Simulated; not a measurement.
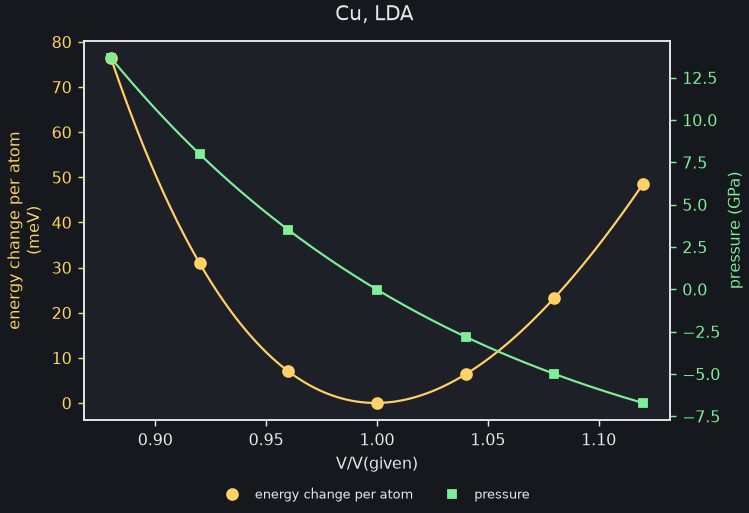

Plotted: energy change per atom and pressure against V/V(given) for Cu, space group Fd-3m (No. 227).

Cell as given: a = 3.641 Å, b = 3.641 Å, c = 3.641 Å, α = 60.00°, β = 60.00°, γ = 60.00°; 2 atoms.

Method: plane-wave DFT, scalar-relativistic PAW made under PBE with cores redone for the functional, no dispersion; the given relaxed cell is scaled uniformly, energy at zero smearing counts from the unscaled cell, pressure at the given Fermi-Dirac smearing is positive in compression. Level: LDA, no spin polarisation.

- wave cutoff: 420 eV
- smearing width: 0.1 eV
- k mesh: 12×12×12

V(given) is 17.06 Å³/atom.

**What equilibrium volume and bulk modulus follow from the curve?**

A third-order Birch–Murnaghan fit gives V0 = 17.05 Å³/atom, B0 = 78.3 GPa and B′ = 4.9.

**How does the pressure vary with V/V(given)?**

It falls from 13.67 GPa at V/V(given) 0.88 to −6.72 GPa at 1.12, and changes sign near 1.00.

Time and hardware: 7 timed runs behind this (inputs of 2 atoms) took 1.4 to 2.3 s of wall time each (median 1.7 s), on 2 threads (processor not recorded). The program was a development build.
